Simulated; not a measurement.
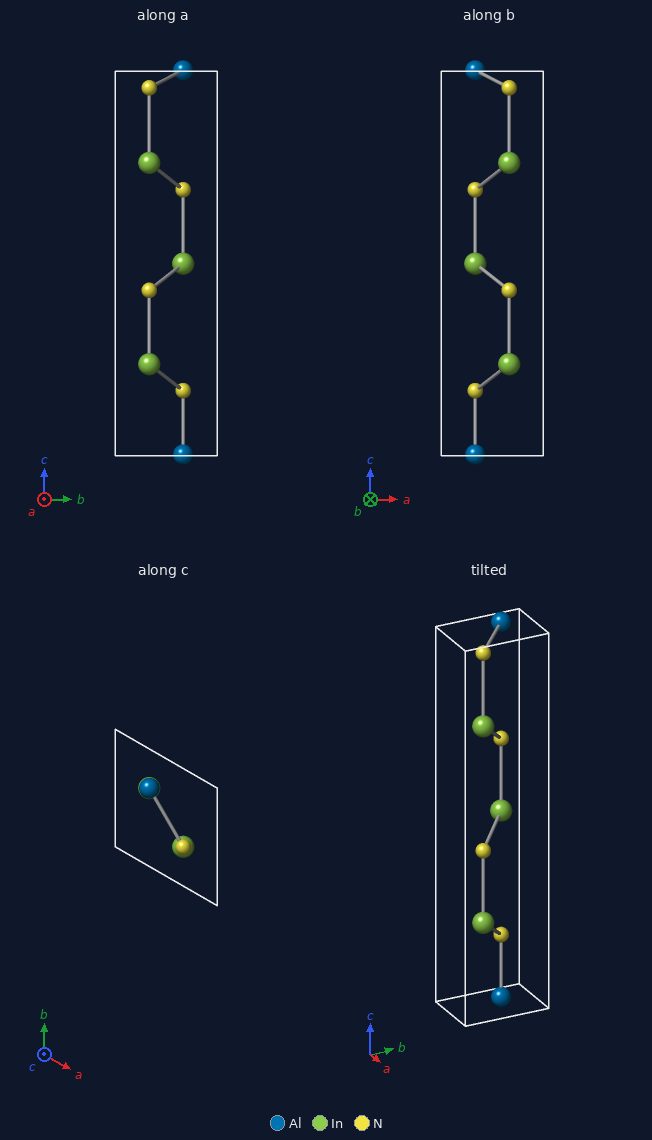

Structure drawing (ball-and-stick), viewed along the a axis, along the b axis, along the c axis and slightly off an axis. The conventional unit cell is outlined; an atom on or near a face, edge or corner is repeated at each equivalent position.

Lattice parameters: a = 3.461 Å, b = 3.461 Å, c = 11.311 Å, α = 90.00°, β = 90.00°, γ = 120.00°.

### Record the structure as a table of Wyckoff sites, with free fractional coordinates to two decimals.

Space group P3m1 (No. 156).
```json
{"atom": "Al", "site": "1b", "x": "0.3333", "y": "0.6667", "z": "0.00"}
{"atom": "In", "site": "1b", "x": "0.3333", "y": "0.6667", "z": "0.50"}
{"atom": "In", "site": "1c", "x": "0.6667", "y": "0.3333", "z": "0.24"}
{"atom": "In", "site": "1c", "x": "0.6667", "y": "0.3333", "z": "0.76"}
{"atom": "N", "site": "1b", "x": "0.3333", "y": "0.6667", "z": "0.17"}
{"atom": "N", "site": "1b", "x": "0.3333", "y": "0.6667", "z": "0.69"}
{"atom": "N", "site": "1c", "x": "0.6667", "y": "0.3333", "z": "0.43"}
{"atom": "N", "site": "1c", "x": "0.6667", "y": "0.3333", "z": "0.96"}
```

It goes back to a structure type filled with these elements by a generator (whether the compound takes this form wasn't checked). The geometry was optimised with the program, DFT, PBE, plane waves, PAW.

The PBE relaxation behind this (8 atoms in its input) needed 51 s (wall time) on 2 threads of AMD EPYC 7R13 (Zen 3), with a peak memory of 0.6 GiB. Launch command: `dft run input.yaml --threads 2 --pin off --max-ram 29491MiB --backend cpu --events-out ev --progress --plain --runs-dir out`. The host was shared, so the time is rough. The program was a development build.
